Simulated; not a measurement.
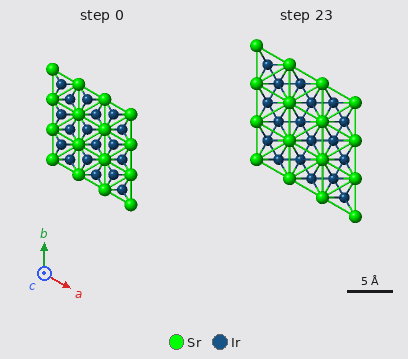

The structure of a crystal of SrIr2 (a generated structure, set up in P-3m1) (coarse preliminary run) before (left) and after (right) a relaxation, at one scale.

The picture is a ball-and-stick view of the cell of the calculation, repeated 3 × 3 × 1 with one cell outlined, seen along the c axis.

Method: DFT PBE, scalar-relativistic, plane waves, PAW. (plane-wave cutoff 420 eV; k-point mesh 6 × 6 × 4; occupations gaussian; smearing width 0.1 eV; no spin polarisation; cell and atoms relaxed; force threshold 0.04 eV/Å; at most 70 steps)

Summarise the run.

Answer. The largest moves relative to the cell, 1.18 Å, are those of Ir atoms. Sr stays in place. Cell: a = b 3.358 → 4.236 Å (+26.1 %), c 5.495 → 4.668 Å (−15.1 %). Volume +35.2 %. Among the contacts that change: Ir–Sr 4.569 → 3.381 Å, Ir–Sr 2.367 → 3.381 Å, Ir–Ir 3.388 → 2.446 Å, Sr–Sr 3.358 → 4.236 Å. New near contacts form: Ir–Ir (3.39 → 2.45 Å), Ir–Sr (4.57 → 3.38 Å). Bond angles that change, for instance: Sr–Ir–Sr 90.4° → 77.6°. The space group (tolerance 0.01 Å) goes from P-3m1 (No. 164) to P6/mmm (No. 191). Over 19 accepted moves (23 points after the start) the energy falls by 3729 meV per atom. Largest force component: 8.9 eV/Å at the start, under 0.0001 eV/Å at the end. Pressure: 46.77 GPa at the start and −0.01 GPa at the end. The line search rejected the trial step at point 14 of the run, counted from 0. The SCF was repeated 3 times at an unchanged geometry on a basis and grid sized afresh for the cell, which shifted the energy by 116 meV per atom at most. The run took 43 s on 1 thread of Arm Neoverse V2, on a shared host, peak memory 0.35 GiB.
